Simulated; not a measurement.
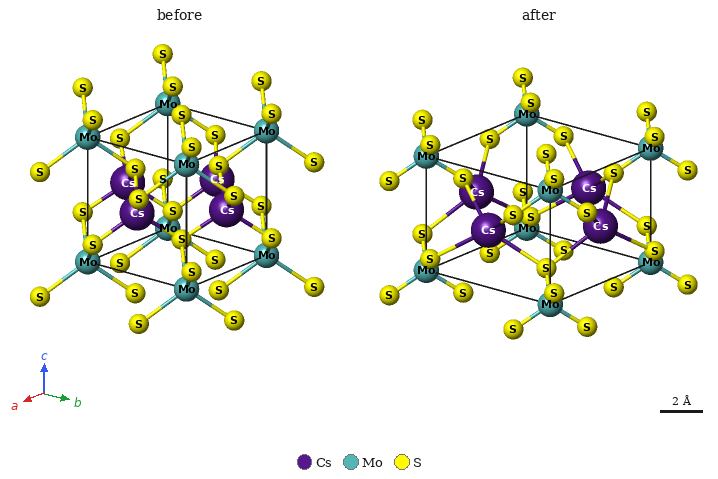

The structure of crystalline Cs$_{2}$MoS$_{4}$ (built on the Cu2HgI4-111 type type) before (left) and after (right) a relaxation, at one scale.

Style: ball-and-stick. Shown: the cell of the calculation, from a free direction.

The calculation used DFT, PBEsol, plane waves, PAW. (plane-wave cutoff 420 eV; k-point mesh 4 × 4 × 4; occupations fermi dirac; smearing width 0.03 eV; no spin polarisation; cell and atoms relaxed; force threshold 0.01 eV/Å; at most 120 steps)

Describe what moved and what it gained.

Answer. After 14 accepted moves (16 points after the start) the energy has fallen by 14.772 eV per cell of the calculation. The largest force component goes from 4.6 to 0.0055 eV/Å. The pressure goes from 2.14 to 0.02 GPa. At 2 points the geometry stayed and the basis and grid were re-selected for the new cell (energy shift of 67.0 meV per cell of the calculation at most each time). The largest moves relative to the cell, 1.18 Å, are those of S atoms. Cs and Mo stay in place. Cell: a = b 6.192 → 7.767 Å (+25.4 %), c 6.452 → 5.916 Å (−8.3 %). Volume +44.3 %. Near-neighbour distances that change, for instance: Cs–S 2.660 → 3.379 Å, Mo–S 2.902 → 2.185 Å. Among the angles between lasting bonds that change: S–Cs–S 114.2° → 79.1°, S–Cs–S 103.2° → 135.5°, Cs–S–Mo 106.9° → 121.2°. The space group stays P-42m (No. 111).

The PBEsol relaxation behind this (7 atoms in its input) took 34 s (wall time) on 4 threads of Intel Xeon 6975P-C (Granite Rapids), with a peak memory of 0.77 GiB. Launch command: `dft run input.yaml --threads 4 --pin off --max-ram 4608MiB --backend cpu --events-out ev --progress --plain --runs-dir out`. The host was shared, and the program was a development build.
